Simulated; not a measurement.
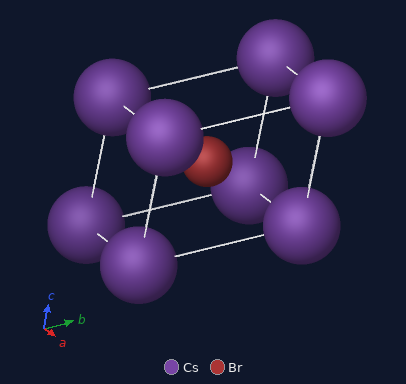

A spheres-only rendering, viewed slightly off an axis. The lines enclose the simulation cell; boundary atoms appear with their images.

```yaml
crystal:
  lattice:
    - [0.00000, 3.45870, 3.45870]
    - [3.45870, 0.00000, 3.45870]
    - [3.45870, 3.45870, 0.00000]
  atoms:
    - { symbol: Cs, position: [0.00000, 0.00000, 0.00000] }
    - { symbol: Br, position: [0.50000, 0.50000, 0.50000] }
```

Level of theory and settings: DFT, PAW plane waves, r2SCAN, a 500 eV plane-wave basis, k-point mesh 7×7×7, Methfessel-Paxton smearing of 0.044 eV, no spin polarisation.

Q: State the Bader charges by element.

A: Cs +0.82 e; Br -0.82 e.

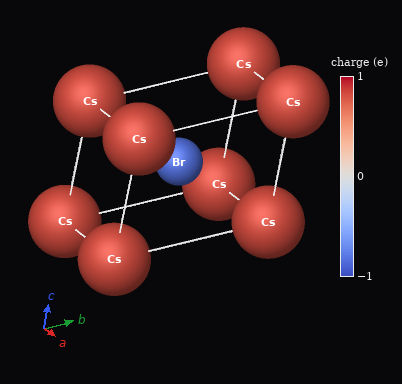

The atoms coloured by those charges.

The model is a generated cell, made by putting these elements into a known structure type (the compound may or may not exist in this form); its atoms and cell weren't optimised. The program was used for an electronic-structure calculation on it.

Cost: the run behind this (2 atoms in its input) took 12 s (wall time) on one thread (processor not recorded). The program was a development build.
